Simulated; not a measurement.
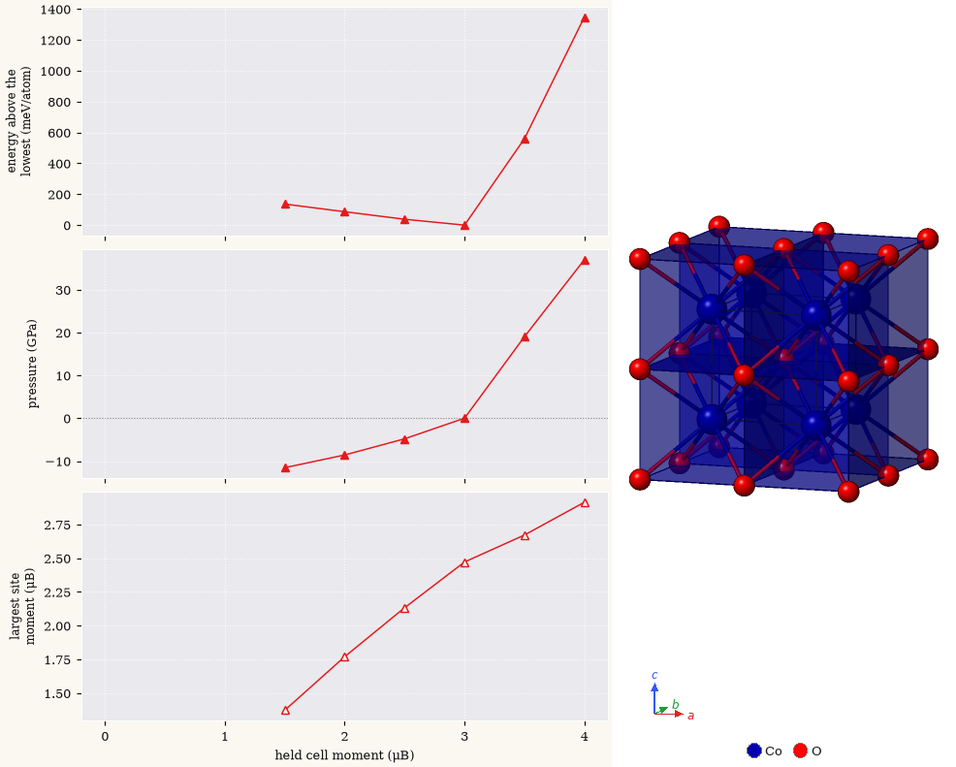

The plot gives the computed energy above the lowest, pressure and largest site moment against held cell moment for CoO, space group Pm-3m (No. 221) (cell built by us, not taken from a database). The conventional cell is drawn beside the plot.

Cell as given: a = 2.572 Å, b = 2.572 Å, c = 2.572 Å, α = 90.00°, β = 90.00°, γ = 90.00°; 2 atoms.

How it was computed, with an electronic-structure code: fixed-spin-moment curve at fixed atoms: the total collinear moment of the cell is held, energies count from the lowest point of the curve, pressure is positive in compression; plane-wave DFT of a periodic cell. Level: PBEsol, collinear spin.

cell charge 0 e; exact exchange fraction 0; potentials PAW default; wave cutoff 420 eV; k mesh 16x16x16; k shift none; occupation rule Gaussian; occupation width 0.1 eV.

The points at held cell moment 0.0 μB, 0.5 μB and 1.0 μB are left out of the plot. What values does the calculation give there?

```
held cell moment (μB)  energy above the lowest (meV/atom)  pressure (GPa)  largest site moment (μB)
                  0.0                                 235           -15.5                     0.000
                  0.5                                 217           -14.8                     0.492
                  1.0                                 179           -13.6                     0.945
```

Keep in mind: one run started without moments.

Time and hardware: 9 timed runs behind this (PBEsol single point; inputs of 2 atoms) took 10 to 21 s of wall time each (median 18 s), on one thread of Intel Xeon at 2.5 GHz (Skylake/Cascade Lake). Launch command: `dft run input.yaml --threads 1 --pin off --max-ram 2560MiB --backend cpu --events-out ev --progress --plain --runs-dir out`. The hosts were shared with other jobs. The program was a development build.
